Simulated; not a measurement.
System: Hg (space group Fd-3m).

Computed with an electronic-structure code: plane-wave DFT, scalar-relativistic PAW made under PBE with cores redone for the functional, no dispersion; the given relaxed cell is scaled uniformly, energy at zero smearing counts from the unscaled cell, pressure at the given Fermi-Dirac smearing is positive in compression. All runs: no spin polarisation.

- wave cutoff: 420 eV
- smearing width: 0.1 eV

Settings that differ: LDA: k mesh 10×10×10; PBEsol: k mesh 9×9×9; V(given) differs: LDA 33.50 Å³/atom, PBEsol 36.45 Å³/atom.

What does the calculation give for the energy change per atom against V/V(given), with one curve for each functional? The cases: LDA; PBEsol.

The fitted equilibrium volumes, smallest first, are LDA 33.31, PBEsol 36.54 Å³/atom. The fitted bulk moduli, smallest first, are PBEsol 16.1, LDA 26.3 GPa.

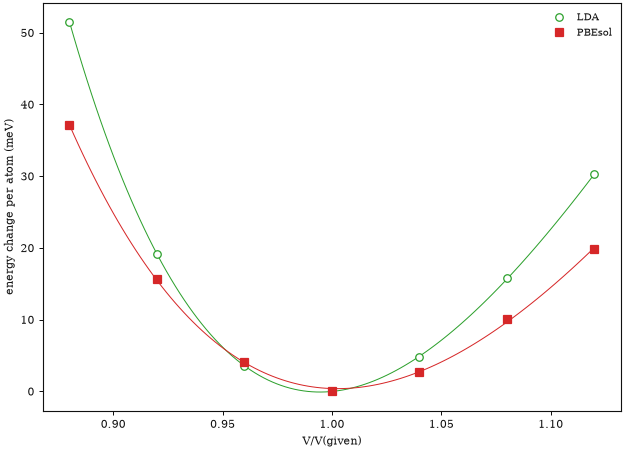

Timing: 14 timed runs behind this (inputs of 2 atoms) took 1.1 to 3 s of wall time each (median 1.9 s), on 2 threads of Intel Xeon Platinum 8488C (Sapphire Rapids), where recorded. Some hosts were shared, and the program was a development build.
